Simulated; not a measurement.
## Run report: Ga2O3, geometry relaxation (part 1 of 3)

Ga2O3 (Pna2₁, 40 atoms in the cell), computed with DFT PBE, scalar-relativistic, plane waves, PAW, no spin polarisation.

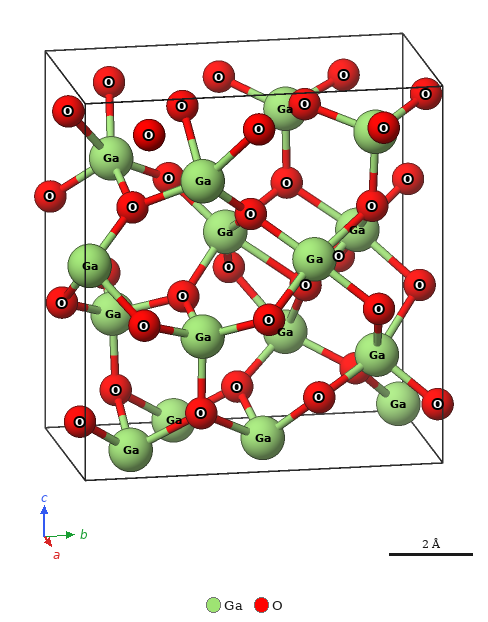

**Figure 1.** The structure as given in the input (ball-and-stick view of the cell of the calculation, seen slightly off an axis). An atom can appear more than once, as a periodic image.

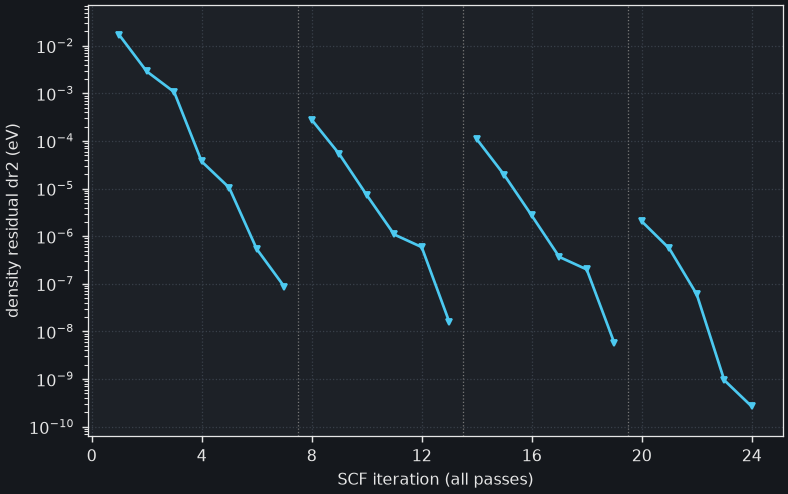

**Figure 2.** Convergence of the self-consistent field: density residual dr2 against the SCF iteration. The dotted lines part the SCF passes of the relaxation: geometry steps, rejected trials and re-solves on a re-selected basis. The passes take 7, 6, 6 and 5 iterations.

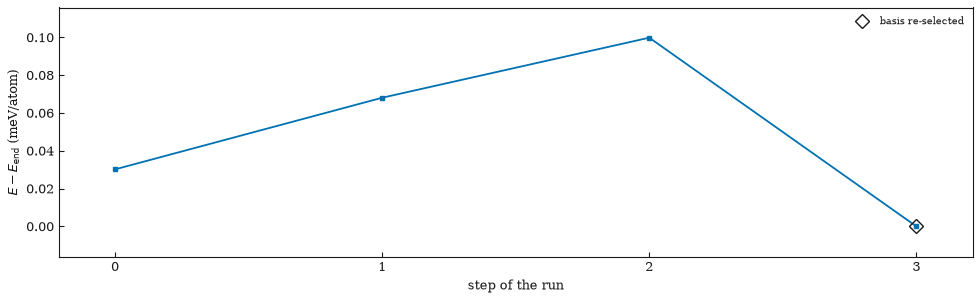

**Figure 3.** Progress of the relaxation, step by step (the first geometry is step 0 here and step 1 in the log). After 2 geometry steps the energy has risen by 0.1 meV per atom. The largest force component goes from 0.019 to 0.0044 eV/Å. Pressure: 0.35 GPa at the start and 0.01 GPa at the end. The atoms keep their places relative to the cell (all moves are under 0.005 Å). Cell: a 5.114 → 5.117 Å (+0.1 %), b 8.797 → 8.802 Å (0.0 %), c 9.407 → 9.415 Å (+0.1 %). Volume +0.2 %. The space group stays Pna2_1 (No. 33). A last SCF at the same geometry on a re-selected plane-wave basis shifts the energy by −0.1 meV per atom.

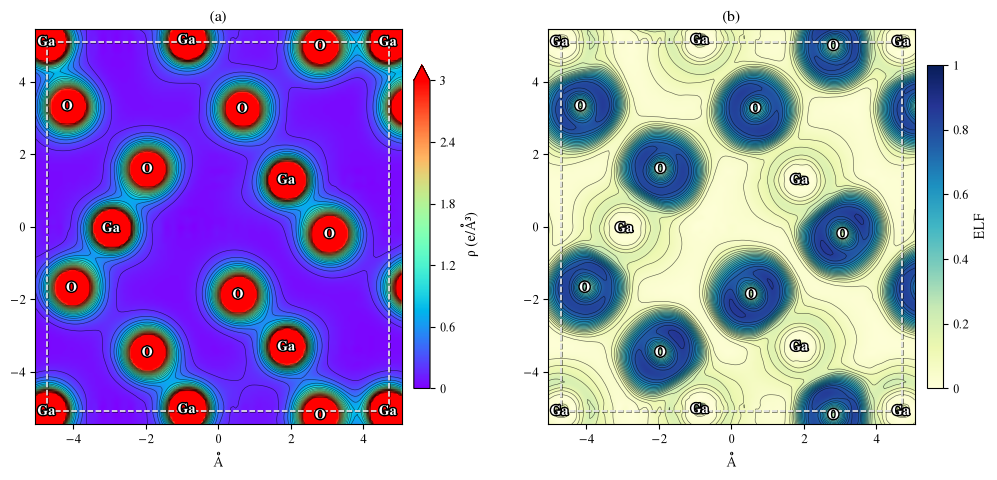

**Figure 4.** (a) valence pseudo-density; (b) ELF on the (110) plane of the conventional cell. The section cuts through Ga and O sites. Ga–O (1.87 Å): ρ is about 0.79 e/Å³ halfway; the ELF is about 0.40 at the midpoint. Ga–O (1.91 Å): the density is about 0.73 e/Å³ at the midpoint; the ELF is about 0.35 at the midpoint. Ga–O (1.98 Å): ρ is about 0.64 e/Å³ halfway; the ELF is about 0.35 at the midpoint. Ga–O (2.10 Å): the density is about 0.47 e/Å³ at the midpoint; the ELF is about 0.30 at the midpoint. The density dies away to nearly zero in the voids. The plotted fields are those of the smooth pseudo-waves, so they aren't physical inside the PAW spheres.

The input and output of the run follow.

The input:
```yaml
crystal:
  lattice:
    - [5.1139932069, 0.0, 0.0]
    - [0.0, 8.7972137975, 0.0]
    - [0.0, 0.0, 9.4068173078]
  atoms:
    - { symbol: Ga, position: [0.1877814234, 0.3380006794, 0.0299439851] }
    - { symbol: Ga, position: [0.8122185766, 0.6619993206, 0.5299439851] }
    - { symbol: Ga, position: [0.3122185766, 0.8380006794, 0.5299439851] }
    - { symbol: Ga, position: [0.6877814234, 0.1619993206, 0.0299439851] }
    - { symbol: Ga, position: [0.6786985781, 0.532343701, 0.0432213522] }
    - { symbol: Ga, position: [0.3213014219, 0.467656299, 0.5432213522] }
    - { symbol: Ga, position: [0.8213014219, 0.032343701, 0.5432213522] }
    - { symbol: Ga, position: [0.1786985781, 0.967656299, 0.0432213522] }
    - { symbol: Ga, position: [0.1917622061, 0.6500796111, 0.2513123721] }
    - { symbol: Ga, position: [0.8082377939, 0.3499203889, 0.7513123721] }
    - { symbol: Ga, position: [0.3082377939, 0.1500796111, 0.7513123721] }
    - { symbol: Ga, position: [0.6917622061, 0.8499203889, 0.2513123721] }
    - { symbol: Ga, position: [0.1770669238, 0.6521995554, 0.840898087] }
    - { symbol: Ga, position: [0.8229330762, 0.3478004446, 0.340898087] }
    - { symbol: Ga, position: [0.3229330762, 0.1521995554, 0.340898087] }
    - { symbol: Ga, position: [0.6770669238, 0.8478004446, 0.840898087] }
    - { symbol: O, position: [0.3497093333, 0.4978739056, 0.134987003] }
    - { symbol: O, position: [0.6502906667, 0.5021260944, 0.634987003] }
    - { symbol: O, position: [0.1502906667, 0.9978739056, 0.634987003] }
    - { symbol: O, position: [0.8497093333, 0.0021260944, 0.134987003] }
    - { symbol: O, position: [0.977053076, 0.4886140447, 0.905968145] }
    - { symbol: O, position: [0.022946924, 0.5113859553, 0.405968145] }
    - { symbol: O, position: [0.522946924, 0.9886140447, 0.405968145] }
    - { symbol: O, position: [0.477053076, 0.0113859553, 0.905968145] }
    - { symbol: O, position: [0.3473673752, 0.1585059374, 0.141394567] }
    - { symbol: O, position: [0.6526326248, 0.8414940626, 0.641394567] }
    - { symbol: O, position: [0.1526326248, 0.6585059374, 0.641394567] }
    - { symbol: O, position: [0.8473673752, 0.3414940626, 0.141394567] }
    - { symbol: O, position: [0.8489300844, 0.6713060228, 0.1680958252] }
    - { symbol: O, position: [0.1510699156, 0.3286939772, 0.6680958252] }
    - { symbol: O, position: [0.6510699156, 0.1713060228, 0.6680958252] }
    - { symbol: O, position: [0.3489300844, 0.8286939772, 0.1680958252] }
    - { symbol: O, position: [-0.0295033629, 0.8245594535, 0.4129561154] }
    - { symbol: O, position: [0.0295033629, 0.1754405465, 0.9129561154] }
    - { symbol: O, position: [0.5295033629, 0.3245594535, 0.9129561154] }
    - { symbol: O, position: [0.4704966371, 0.6754405465, 0.4129561154] }
    - { symbol: O, position: [0.5192207012, 0.6675663211, 0.9005225481] }
    - { symbol: O, position: [0.4807792988, 0.3324336789, 0.4005225481] }
    - { symbol: O, position: [0.9807792988, 0.1675663211, 0.4005225481] }
    - { symbol: O, position: [0.0192207012, 0.8324336789, 0.9005225481] }
basis:
  ecutwfc: 420
kpoints:
  mp_grid: { grid: [6, 4, 4] }
hamiltonian:
  xc: pbe
scf:
  occupations: { method: gaussian, width: 0.02 }
output:
  forces: true
  stress: true
  eigenvalues: true
  write_density: true
  write_potential: true
  elf: true
  volumetric_format: npy
relax:
  adjacent_minimum: "off"
  f_tol: 0.005
  max_steps: 80
  cell: { stress_tol: 0.05 }
```

Command:
```bash
dft run input.yaml --threads 8 --pin off --max-ram 22528MiB --backend cpu --events-out ev --progress --plain --runs-dir out
```

Log:
```
Engine: dft, x86_64-unknown-linux-gnu
Pseudopotentials: kind: paw
Pseudopotential: Ga, paw, valence charge 13, recommended cutoff 420 eV (normal), Ga.paw
Pseudopotential: O, paw, valence charge 6, recommended cutoff 420 eV (normal), O.paw
Functional definition: PBE
  parameter kappa = 0.804
  parameter beta = 0.06672455060314922
  exchange = pbe_x(kappa = kappa, mu = beta*pi^2/3)
  correlation = pbe_c(beta = beta)
Crystal: 40 atoms, lattice volume = 423.202 Å³
Basis set: ecut = 420 eV, 8291 PW (Γ), exchange–correlation on 72×120×128 points (8 copies of the dense FFT grid, shifted against one another)
Bands: 216, of which v1, the nominal top of the filled ones, is band 176 counted from 1 (175 counted from 0)
Symmetry: 4 space group operations
Space group: Pna21 (ITA 33), of the structure as read, at distance tolerance 7.5e-5 Å
k-points: 36 of 96 (time reversal used)
Non-local potential: Ga, projectors of the file, l = 0: 2, l = 1: 2, l = 2: 3, l = 3: 1
Non-local potential: O, projectors of the file, l = 0: 2, l = 1: 2, l = 2: 1
PAW form: soft (Blöchl's): semilocal exchange-correlation on the pseudo side does not see the compensation charge
PAW one-centre angular grid: Ga, 590 points (default); XC on 64 Gauss nodes
PAW one-centre angular grid: O, 110 points (default); XC on 64 Gauss nodes
Initial density: superposition of atomic densities (neutral atoms: chi_scale 0, normalization atom), corrected by the library's trained network
Initial wavefunctions: pseudopotential atomic-orbital guess
Functional: x = pbe(κ = 0.804, μ = 0.2195149727645171), c = pbe(β = 0.06672455060314922)
SCF iter   1: F=—  HF=-74159.639108 eV  |F-HF|=—  |Δ(HF+E_count)|=         —  Δρ=1.95e-3  dr2=1.70e-2  ethr=1.77e-3  ⟨swp⟩=6.0  Hψ=28015  notcnv=0  defer=187
preconditioner: auto → Resta (q_TF=auto, 2.646 Å⁻¹)  ε∞=4.7  [insulator: Δε(μ)=2.119 eV  Ē_g=17.574 eV  σ=0.020 eV  W_gap=1.00  n_scr=136 (ndim 8)  ℏωp=33.9 eV  f_vac=0.021  D(μ)=0.00/eV (n_scr^D=0)  ε∞_Penn≈4.7]
SCF iter   2: F=—  HF=-74159.638740 eV  |F-HF|=—  |Δ(HF+E_count)|=   3.69e-4  Δρ=1.06e-3  dr2=2.91e-3  ethr=4.84e-6  ⟨swp⟩=2.0  Hψ=15518  notcnv=0  defer=1222
SCF iter   3: F=—  HF=-74159.639368 eV  |F-HF|=—  |Δ(HF+E_count)|=   6.28e-4  Δρ=4.74e-4  dr2=1.07e-3  ethr=8.28e-7  ⟨swp⟩=2.0  Hψ=11232  notcnv=0  defer=1222
SCF iter   4: F=—  HF=-74159.639542 eV  |F-HF|=—  |Δ(HF+E_count)|=   1.75e-4  Δρ=1.08e-4  dr2=3.72e-5  ethr=3.04e-7  ⟨swp⟩=2.5  Hψ=11018  notcnv=0  defer=1222
SCF iter   5: F=—  HF=-74159.639958 eV  |F-HF|=—  |Δ(HF+E_count)|=   4.16e-4  Δρ=6.01e-5  dr2=1.05e-5  ethr=1.06e-8  ⟨swp⟩=2.0  Hψ=12827  notcnv=0  defer=1222
SCF iter   6: F=—  HF=-74159.639958 eV  |F-HF|=—  |Δ(HF+E_count)|=   3.22e-8  Δρ=1.23e-5  dr2=5.42e-7  ethr=2.98e-9  ⟨swp⟩=2.0  Hψ=12779  notcnv=0  defer=1222
SCF iter   7: F=-74159.639958 eV  HF=-74159.639958 eV  |F-HF|=4.22e-9  |Δ(HF+E_count)|=   2.73e-7  Δρ=5.18e-6  dr2=8.80e-8  ethr=2.84e-11  ⟨swp⟩=14.2  Hψ=57316  notcnv=0
SCF 1 converged in 7 iterations: F = -74159.639958 eV  dr2 = 8.80e-8
  greatest PAW one-centre occupation: 0.998 electrons in one spin orbital (limit 2), on the Ga atom at site 0 (counted from 0), in its partial waves of l = 2
relax step   1: F+E_penalty+E_count = -74159.63995843 eV  Δ(F+E_penalty+E_count) = +0.000e0 eV  max|allowed force component| = 1.915e-2 eV/Å  Δτ_max = 0.0000 Å  P = +0.348 GPa  Ω = 423.202 Å³  (7 SCF iters, dr2 threshold 1.00e-7 eV, accepted)
Crystal: 40 atoms, lattice volume = 423.743 Å³
Initial density: handed on by an earlier stage of this run
Initial wavefunctions: those handed on with the density
iter 1 solved again at ethr=7.96e-8 eV; its pass at ethr=3.10e-3 eV (dr2=2.80e-4 eV) is discarded
SCF iter   1: F=—  HF=-74159.638304 eV  |F-HF|=—  |Δ(HF+E_count)|=         —  Δρ=4.15e-4  dr2=2.80e-4  ethr=7.96e-8  ⟨swp⟩=2.0  Hψ=28516  notcnv=0
preconditioner: auto → Resta (q_TF=auto, 2.645 Å⁻¹)  ε∞=4.7  [insulator: Δε(μ)=2.106 eV  Ē_g=17.564 eV  σ=0.020 eV  W_gap=1.00  n_scr=136 (ndim 8)  ℏωp=33.8 eV  f_vac=0.022  D(μ)=0.00/eV (n_scr^D=0)  ε∞_Penn≈4.7]
SCF iter   2: F=—  HF=-74159.638445 eV  |F-HF|=—  |Δ(HF+E_count)|=   1.41e-4  Δρ=1.93e-4  dr2=5.36e-5  ethr=7.96e-8  ⟨swp⟩=2.2  Hψ=14217  notcnv=0
SCF iter   3: F=—  HF=-74159.638441 eV  |F-HF|=—  |Δ(HF+E_count)|=   3.84e-6  Δρ=5.09e-5  dr2=7.36e-6  ethr=1.52e-8  ⟨swp⟩=2.0  Hψ=10560  notcnv=0
SCF iter   4: F=—  HF=-74159.638442 eV  |F-HF|=—  |Δ(HF+E_count)|=   9.71e-7  Δρ=1.54e-5  dr2=1.09e-6  ethr=2.09e-9  ⟨swp⟩=2.0  Hψ=13150  notcnv=0
SCF iter   5: F=—  HF=-74159.638442 eV  |F-HF|=—  |Δ(HF+E_count)|=   3.46e-7  Δρ=1.35e-5  dr2=5.92e-7  ethr=9.89e-11  ⟨swp⟩=10.9  Hψ=52676  notcnv=0
SCF iter   6: F=-74159.638442 eV  HF=-74159.638442 eV  |F-HF|=1.77e-8  |Δ(HF+E_count)|=   9.19e-8  Δρ=2.01e-6  dr2=1.60e-8  ethr=9.89e-11  ⟨swp⟩=8.2  Hψ=44710  notcnv=0
SCF 2 converged in 6 iterations: F = -74159.638442 eV  dr2 = 1.60e-8
  greatest PAW one-centre occupation: 0.998 electrons in one spin orbital (limit 2), on the Ga atom at site 3 (counted from 0), in its partial waves of l = 2
relax step   2: F+E_penalty+E_count = -74159.63844239 eV  Δ(F+E_penalty+E_count) = +1.516e-3 eV  max|allowed force component| = 8.616e-3 eV/Å  Δτ_max = 0.0027 Å  P = +0.128 GPa  Ω = 423.743 Å³  energy of the carried Pulay correction = -2.607e-3 eV  (6 SCF iters, dr2 threshold 3.48e-7 eV, accepted)
Crystal: 40 atoms, lattice volume = 424.050 Å³
Basis set: ecut = 420 eV, 8299 PW (Γ), exchange–correlation on 72×120×128 points (8 copies of the dense FFT grid, shifted against one another)
iter 1 solved again at ethr=3.14e-8 eV; its pass at ethr=3.10e-3 eV (dr2=1.10e-4 eV) is discarded
SCF iter   1: F=—  HF=-74159.636787 eV  |F-HF|=—  |Δ(HF+E_count)|=         —  Δρ=2.49e-4  dr2=1.10e-4  ethr=3.14e-8  ⟨swp⟩=2.0  Hψ=28367  notcnv=0
preconditioner: auto → Resta (q_TF=auto, 2.645 Å⁻¹)  ε∞=4.7  [insulator: Δε(μ)=2.100 eV  Ē_g=17.559 eV  σ=0.020 eV  W_gap=1.00  n_scr=136 (ndim 8)  ℏωp=33.8 eV  f_vac=0.022  D(μ)=0.00/eV (n_scr^D=0)  ε∞_Penn≈4.7]
SCF iter   2: F=—  HF=-74159.636772 eV  |F-HF|=—  |Δ(HF+E_count)|=   1.52e-5  Δρ=1.13e-4  dr2=1.94e-5  ethr=3.13e-8  ⟨swp⟩=3.0  Hψ=14046  notcnv=0
SCF iter   3: F=—  HF=-74159.637170 eV  |F-HF|=—  |Δ(HF+E_count)|=   3.98e-4  Δρ=3.13e-5  dr2=2.73e-6  ethr=5.51e-9  ⟨swp⟩=2.1  Hψ=11324  notcnv=0
SCF iter   4: F=—  HF=-74159.637170 eV  |F-HF|=—  |Δ(HF+E_count)|=   5.03e-7  Δρ=9.10e-6  dr2=3.69e-7  ethr=7.75e-10  ⟨swp⟩=2.0  Hψ=13475  notcnv=0
SCF iter   5: F=—  HF=-74159.637171 eV  |F-HF|=—  |Δ(HF+E_count)|=   1.45e-7  Δρ=7.88e-6  dr2=2.01e-7  ethr=2.14e-11  ⟨swp⟩=10.4  Hψ=49796  notcnv=0
SCF iter   6: F=-74159.637171 eV  HF=-74159.637171 eV  |F-HF|=6.49e-9  |Δ(HF+E_count)|=   3.52e-8  Δρ=1.24e-6  dr2=5.80e-9  ethr=2.14e-11  ⟨swp⟩=5.3  Hψ=46689  notcnv=0
SCF 3 converged in 6 iterations: F = -74159.637171 eV  dr2 = 5.80e-9
  greatest PAW one-centre occupation: 0.998 electrons in one spin orbital (limit 2), on the Ga atom at site 1 (counted from 0), in its partial waves of l = 2
relax step   3: F+E_penalty+E_count = -74159.63717058 eV  Δ(F+E_penalty+E_count) = +1.272e-3 eV  max|allowed force component| = 4.410e-3 eV/Å  Δτ_max = 0.0014 Å  P = -0.007 GPa  Ω = 424.050 Å³  energy of the carried Pulay correction = -4.087e-3 eV  (6 SCF iters, dr2 threshold 7.54e-8 eV, accepted)
Initial wavefunctions: pseudopotential atomic-orbital guess (no wavefunctions were taken with the density)
iter 1 solved again at ethr=3.38e-8 eV; its pass at ethr=3.10e-3 eV (dr2=1.19e-4 eV) is discarded
```

Time and hardware: a run of the PBE cell relaxation behind this (40 atoms in its input) took 5.9 min on 8 threads of Arm Neoverse V1, with a peak memory of 4.9 GiB. The host was shared, and the program was a development build.
